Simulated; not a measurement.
System: GdN, space group F-43m (No. 216) (cell built by us, not taken from a database).

Structure:
```
CELL_PARAMETERS angstrom
0.00000 2.66847 2.66847
2.66847 0.00000 2.66847
2.66847 2.66847 0.00000
ATOMIC_POSITIONS crystal
Gd 0.00000 0.00000 0.00000
N 0.25000 0.25000 0.25000
```

How it was computed, with an electronic-structure code: periodic Kohn-Sham DFT of a crystal at fixed atoms, scaled to the stated factor times the given cell; pressure positive in compression. Level: PBE, collinear spin. The state reached is ferromagnetic.

| setting | value |
| --- | --- |
| method | frozen-core PAW |
| relativity | scalar |
| k mesh | 12×12×12 |
| occupations | Fermi–Dirac |
| smearing width | 0.03 eV |
| wave cutoff | 420 eV |
| PAW set | soft_2 |

V(given) is 19.00 Å³/atom.

What does the calculation give for the pressure against V/V(given)? The V/V(given) takes the values 0.96, 0.98, 1.00, 1.02, 1.04.

The pressure falls from 4.650 GPa at V/V(given) 0.96 to −3.793 GPa at 1.04, and changes sign near 1.00. The volume at zero pressure from a fit of the pressures is 19 Å³/atom. The bulk modulus from that fit is 105 GPa.

```csv
V/V(given),pressure (GPa)
0.96,4.650
0.98,2.227
1.00,0.026
1.02,-1.975
1.04,-3.793
```

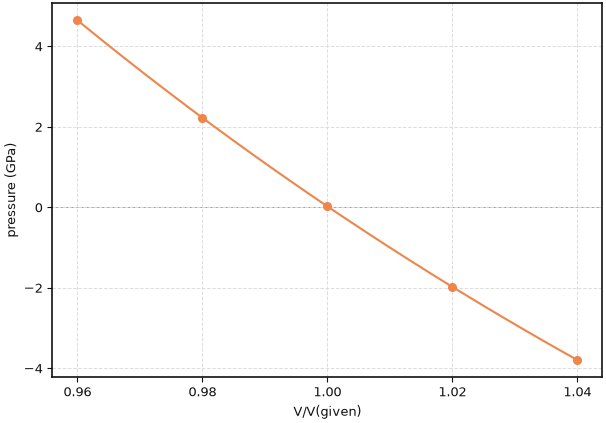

Caveats: no spin-orbit coupling on heavy atoms; open f shell, the state may not be the lowest.

Cost: 5 timed runs behind this (inputs of 2 atoms) took 15 to 33 s of wall time each (median 15 s), on one thread (processor not recorded). Launch command: `dft run input.yaml --threads 1 --pin off --max-ram 3072MiB --backend cpu --events-out ev --progress --plain --runs-dir out`. The program was a development build.
